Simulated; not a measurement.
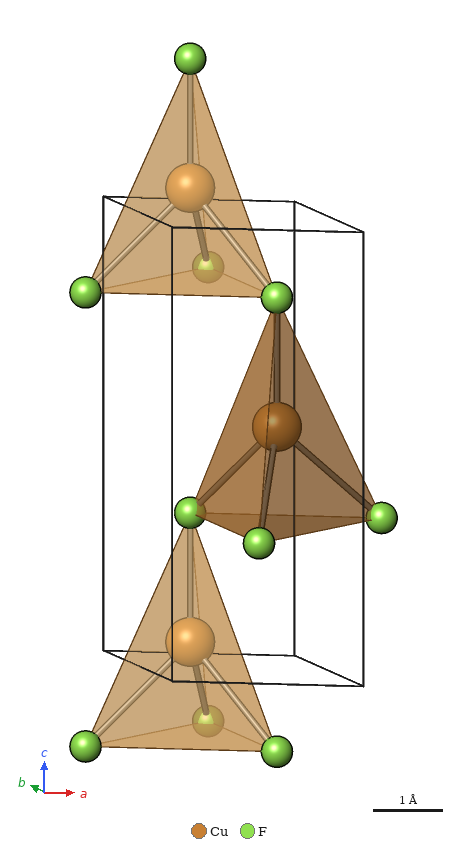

Drawn in the polyhedral manner and seen slightly off an axis. The wireframe shows the conventional unit cell. Some atoms of the next cells are drawn as well.

CuF, space group P6_3mc (No. 186), a = 2.818 Å, b = 2.818 Å, c = 6.693 Å, α = 90.00°, β = 90.00°, γ = 120.00°. It goes back to a structure type filled with these elements by a generator (whether the compound takes this form wasn't checked). The cell was then strained or its atoms displaced on purpose. The program was used for an electronic-structure calculation on it.

This one geometry was computed with an electronic-structure code (DFT, plane waves, PAW) at three levels of theory: r2SCAN, PBE and HSE06. It was relaxed with r2SCAN and then strained.

Question: Which level gives the highest pressure at this volume, and what does that say about its equilibrium volume?

Answer: Highest: PBE (4.9 GPa), which points to the largest equilibrium volume. Lowest, with the smallest volume: r2SCAN (-0.7 GPa). Levels within 0.5 GPa of each other can't be told apart.

Question: How does the band gap change with the level of theory?

Answer: PBE: a gap of 0.13 eV, indirect; r2SCAN: a gap of 0.36 eV, indirect; HSE06: a gap of 1.62 eV, indirect.

Question: Collect the results in a table.

Answer:
| level | cutoff (eV) | k-mesh of the run's cell | gap (eV) | pressure (GPa) |
| --- | --- | --- | --- | --- |
| r2SCAN | 500 | 12×12×4 | 0.36 | -0.7 |
| PBE | 420 | 12×12×4 | 0.13 | 4.9 |
| HSE06 | 420 | 9×9×4 | 1.62 | 3.0 |

Gaps are taken on the k-mesh, the band path or extra points of each run.

Wall times with 4 atoms in the input: PBE single point, 9.7 s; r2SCAN single point, 18 s; HSE06 single point, 8.4 min. They ran on 2 threads (processor not recorded). Each time covers all that its run computed. The program was a development build.
